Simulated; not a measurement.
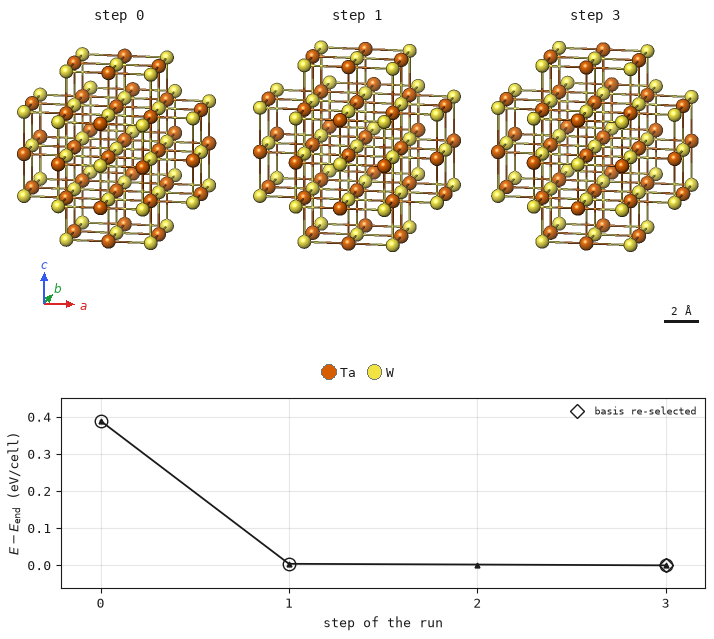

Frames of a relaxation of a crystal of TaW (a generated structure, set up in Fm-3m) (coarse preliminary run), marked on the history of the run. Style: ball-and-stick. Shown: the conventional cell (4 times the calculation's cell), slightly off an axis. Lengths and directions refer to the drawn axes.

Theory: DFT PBE, scalar-relativistic, plane waves, PAW. Set-up: plane-wave cutoff 420 eV; k-point mesh 6 × 6 × 6; occupations gaussian; smearing width 0.1 eV; no spin polarisation; cell and atoms relaxed; force threshold 0.04 eV/Å; at most 70 steps.

Describe the path.

Over 2 accepted moves (3 points after the start) the energy falls by 0.389 eV per cell of the calculation. All forces vanish by symmetry, so only the cell relaxes. Pressure: 28.68 GPa at the start and −0.21 GPa at the end. At 1 point the geometry stayed and the basis and grid were re-selected for the new cell (energy shift of 2.2 meV per cell of the calculation at most each time). The atoms keep their places relative to the cell (all moves are under 0.005 Å). Cell: a = b = c 5.153 → 5.384 Å (+4.5 %). Volume +14.1 %. Near-neighbour distances that change, for instance: Ta–W 2.576 → 2.692 Å. The space group stays Fm-3m (No. 225). The run took 3.5 s on 1 thread of Arm Neoverse V2, with other jobs on the host, peak memory 0.3 GiB. Energy changes below include the shifts from bases selected anew. From step 0 to 1: volume +15.0 %, energy −0.385 eV per cell of the calculation. From step 1 to 3: volume −0.8 %, energy −4.1 meV per cell of the calculation.
